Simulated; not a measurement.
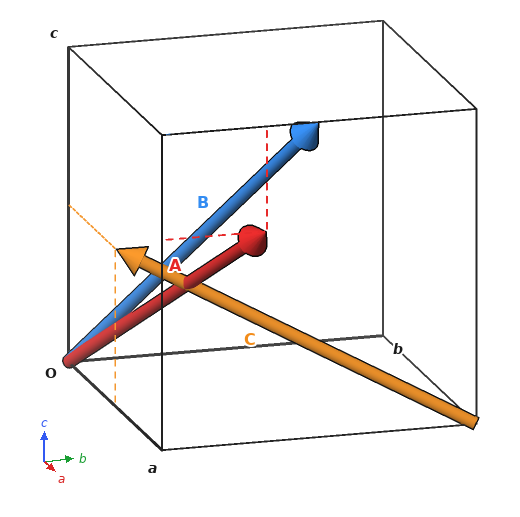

For KCl, the input geometry of an electronic-structure calculation (not necessarily at equilibrium); the starting structure was generated, so it need not be a known form of this composition: each arrow starts at a corner of the unit cell and ends on its surface; where a tip isn't a corner, dashed lines run from it parallel to the axes. Symmetry computed with spglib at a tolerance of 0.002 Å; standard conventional cell.

a = 7.061 Å, b = 7.061 Å, c = 7.061 Å, α = 90.00°, β = 90.00°, γ = 90.00°.

Question: Index the directions.

Answer: Arrow A runs from (0, 0, 0) to (1, 1/3, 2/3), so [3 1 2]; Arrow B runs from (0, 0, 0) to (1, 1/2, 1), so [2 1 2]; Arrow C runs from (1, 1, 0) to (1/2, 0, 1/2), so [−1 −2 1].

Question: How long is the vector ua + vb + wc in each case, and what angles do the directions make?

Answer: A 26.419 Å; B 21.182 Å; C 17.295 Å. A–B: 11.5°. A–C: 109.1°. B–C: 105.8°.

Question: In F-43m, No. 216, how many directions are equivalent to A (Laue class m-3m, both senses counted)?

Answer: 48.

Run time: the calculation behind this (2 atoms in its input) took 28 s on one thread (processor not recorded). The program was a development build.
